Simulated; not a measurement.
**GeSe2: density, localisation and related maps**

```yaml
crystal:
  lattice:
    - [6.07354, 0.00000, 0.00000]
    - [0.00000, 6.07354, 0.00000]
    - [0.00000, 0.00000, 9.64878]
  atoms:
    - { symbol: Ge, position: [0.00000, 0.50000, 0.25000] }
    - { symbol: Ge, position: [0.50000, 0.00000, 0.75000] }
    - { symbol: Ge, position: [0.00000, 0.00000, 0.00000] }
    - { symbol: Ge, position: [0.50000, 0.50000, 0.50000] }
    - { symbol: Se, position: [0.76685, 0.25000, 0.12500] }
    - { symbol: Se, position: [0.26685, 0.75000, 0.62500] }
    - { symbol: Se, position: [0.23315, 0.75000, 0.12500] }
    - { symbol: Se, position: [0.73315, 0.25000, 0.62500] }
    - { symbol: Se, position: [0.25000, 0.23315, 0.87500] }
    - { symbol: Se, position: [0.75000, 0.73315, 0.37500] }
    - { symbol: Se, position: [0.25000, 0.26685, 0.37500] }
    - { symbol: Se, position: [0.75000, 0.76685, 0.87500] }
```

Space group I-42d; a generated structure, not necessarily the stable one; computed pressure about −2 GPa in this cell.

Theory: DFT PBEsol, scalar-relativistic, plane waves, PAW.

In a PAW calculation such maps are meaningful between the atoms, not at the nuclei.

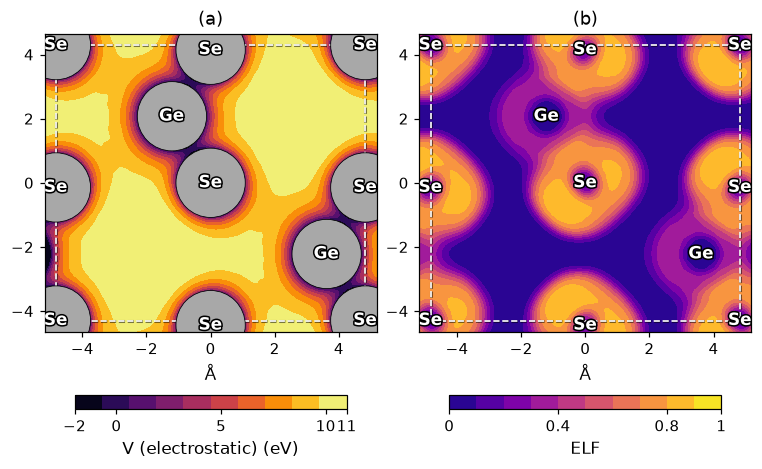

Figure 1. (a) electrostatic potential (local pseudopotential plus Hartree) felt by an electron; (b) electron localisation function on the (110) plane of the conventional cell. Grey discs cover the atomic cores in the potential map.

Q: Read the bonding off the picture.

A: The plane passes through Ge and Se nuclei.
Ge–Se (2.40 Å): the ELF is about 0.75 at the midpoint.
The ELF also peaks beside Se, away from the bonds: lone-pair regions.
Outside the cores the potential energy rises away from the atoms and is highest about 2.5 Å from the nearest atoms; its zero is arbitrary.

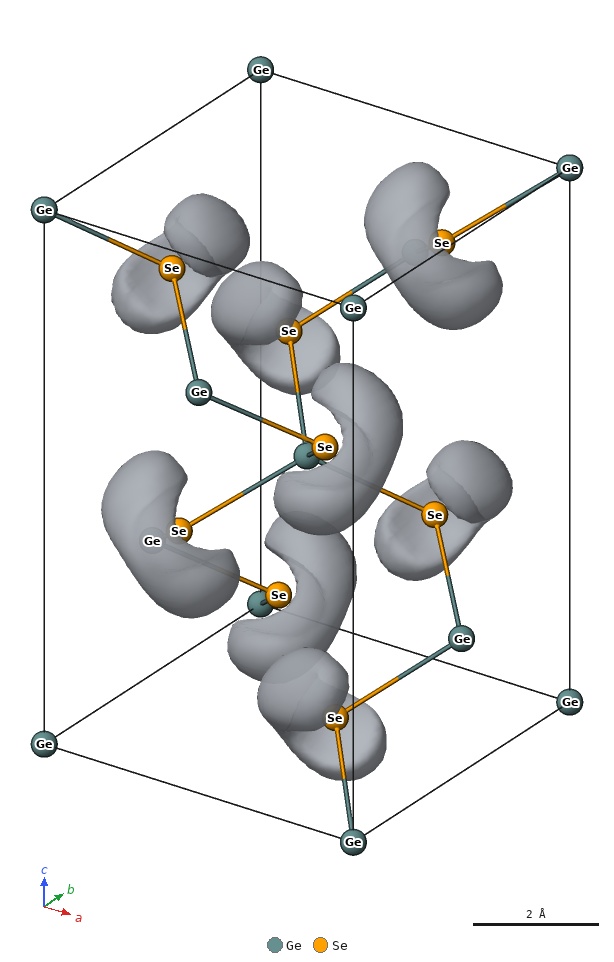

Figure 2. Isosurface of the electron localisation function at 0.8 (grey), seen at an oblique angle. Only the valence region is drawn (cores and ρ < 0.01 e/Å³ removed). Sticks mark near contacts.

Q: Where are the electrons localised?

A: The surface consists of eight regions wrapped around Se (the valence shell of each), counted in one cell of 12 atoms. Regions shared between cells count once.

Q: Which way does charge flow, and how much by Bader's partition?

A: Electrons move from Ge towards Se. Bader charges: Ge +0.88 and Se −0.44 e.

Q: Does the calculation give a band gap?

A: It is gapped, with a Kohn–Sham gap of 1.6 eV on the k-point mesh, an upper bound to the gap of this method.
